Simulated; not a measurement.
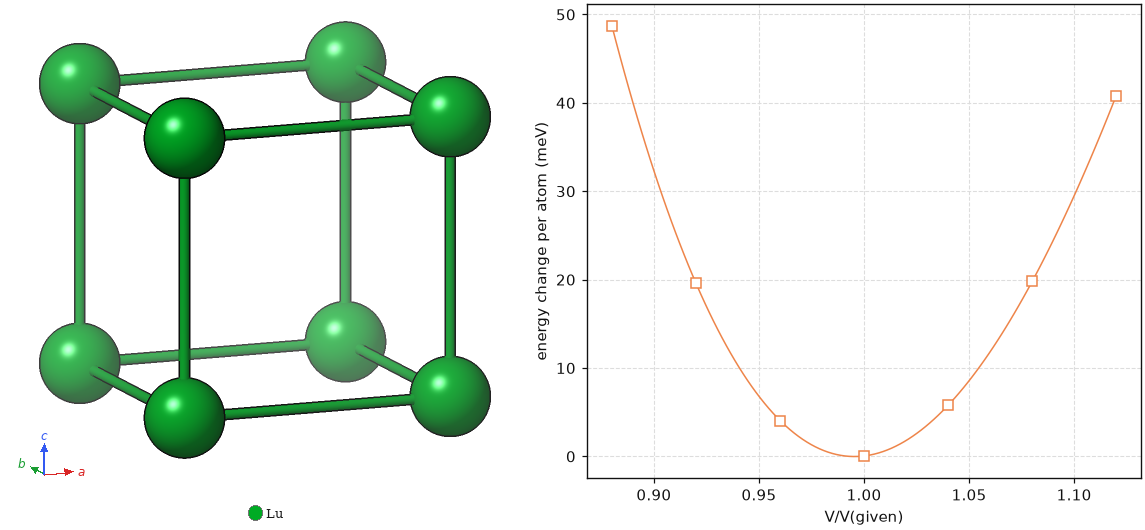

The figure shows the energy change per atom against V/V(given) for Lu, space group Pm-3m (No. 221). The conventional cell is drawn beside the plot.

The given structure:
```yaml
crystal:
  lattice:
    - [3.20724, 0.00000, 0.00000]
    - [0.00000, 3.20724, 0.00000]
    - [0.00000, 0.00000, 3.20724]
  atoms:
    - { symbol: Lu, position: [0.00000, 0.00000, 0.00000] }
```

How it was computed, with an electronic-structure code: plane-wave DFT, scalar-relativistic PAW made under PBE with cores redone for the functional, no dispersion; the given relaxed cell is scaled uniformly, energy at zero smearing counts from the unscaled cell, pressure at the given Fermi-Dirac smearing is positive in compression. Level: PBE, no spin polarisation.

- wave cutoff: 420 eV
- smearing width: 0.1 eV
- k mesh: 11×11×11

V(given) is 32.99 Å³/atom.

From this curve and the settings, what does the calculation give for the pressure at the same points?

The pressure falls from 4.48 GPa at V/V(given) 0.88 to −2.84 GPa at 1.12, and changes sign near 1.00.

```csv
V/V(given),pressure (GPa)
0.88,4.48
0.92,2.73
0.96,1.22
1.00,-0.06
1.04,-1.15
1.08,-2.07
1.12,-2.84
```

Timing: 7 timed runs behind this (PBE equation of state) took 2.2 to 4.5 s of wall time each (median 3.2 s), on one thread of Intel Xeon Platinum 8259CL (Skylake/Cascade Lake). Launch command: `dft run input.yaml --threads 1 --pin off --max-ram 3584MiB --backend cpu --events-out ev --progress --plain --runs-dir out`. The hosts were shared, and the program was a development build.
